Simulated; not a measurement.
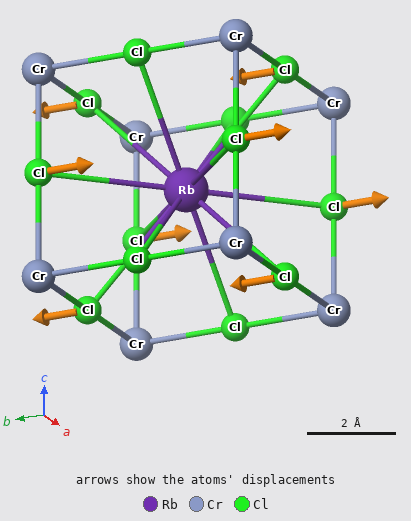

One vibrational mode of crystalline RbCrCl3 (a generated structure) at the zone centre. The orange arrows give the relative displacements of the atoms. The picture is a ball-and-stick view of the cell of the calculation, seen from a free direction.

All numbers below come from DFT PBE, scalar-relativistic, plane waves, PAW. (plane-wave cutoff 420 eV; k-point mesh 8 × 8 × 8; occupations gaussian; smearing width 0.2 eV; collinear spin)

The frequencies depend somewhat on the k-mesh and the smearing.

Describe the mode and give its frequency.

This is the T₂u mode (triply degenerate; one member of the set is drawn) at 104 cm⁻¹, optical level 2 of 4, counted from below, silent by symmetry (neither infrared- nor Raman-active). The Rb and Cr atoms stay at rest; all motion is along b; atoms of one kind move against one another, with no net shift of their sublattice.

Time and hardware: the PBE phonon run behind this needed 33 s (wall time) on 4 threads of AMD EPYC 9R45 (Zen 5), with a peak memory of 2.5 GiB. The host was shared, so the time is rough. The program was a development build.
